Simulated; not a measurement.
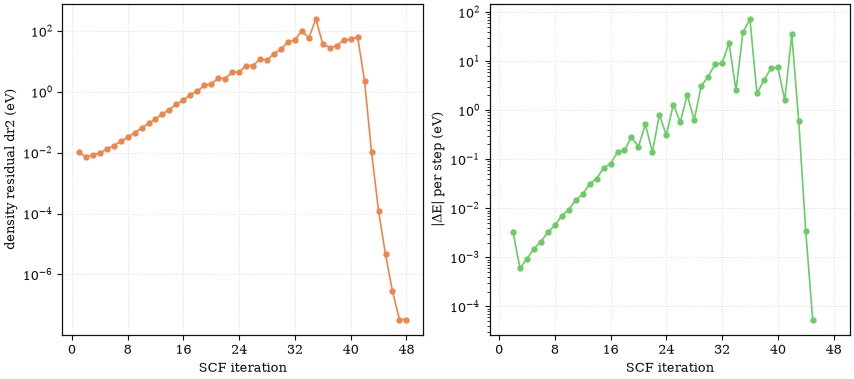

The plot shows the SCF iterations of a calculation: density residual dr2, step-to-step change of the Harris–Foulkes energy. Energy differences below 3 × 10⁻⁶ eV aren't drawn. The starting density is a sum of atomic densities corrected by a trained network.

In2SbAs (4 atoms in the cell), run with an electronic-structure code.

```
crystal:
  lattice:
    - [4.4824182406, 0.0, 0.0]
    - [0.0, 4.4824182406, 0.0]
    - [0.0, 0.0, 6.3331213927]
  atoms:
    - { symbol: As, position: [0.0, 0.0, 0.0] }
    - { symbol: In, position: [0.0, 0.5, 0.7668656609] }
    - { symbol: Sb, position: [0.5, 0.5, 0.5] }
    - { symbol: In, position: [0.5, 0.0, 0.2331343391] }
kpoints:
  mp_grid: { grid: [4, 4, 4] }
hamiltonian:
  xc: pbe
scf:
  occupations: { method: fermi_dirac, width: 0.02 }
  n_extra_bands: 5
  mixing: { ndim: 1 }
  max_iter: 85
output:
  forces: true
  stress: true
  eigenvalues: true
```

Command:
```bash
dft run input.yaml --threads 4 --pin off --max-ram 3686MiB --backend cpu --events-out ev --progress --plain --runs-dir out
```

Question: How did this run end?

Answer: The run converged; it took 48 iterations. Up to iteration 40 density mixing fails to converge: the residual climbs far above where it began (0.01 at the start, 50 by then), so the iteration has run away. After iteration 40 the program gave up density mixing and went on by direct minimisation of the free energy, which closed the SCF.

Question: Read the residual at the first and at the last step drawn.

Answer: It starts near 0.01 and ends near 3 × 10⁻⁸ eV.

The run behind this (4 atoms in its input) needed 20 s (wall time) on 4 threads of Arm Neoverse V2. The host was shared with other jobs. The program was a development build.
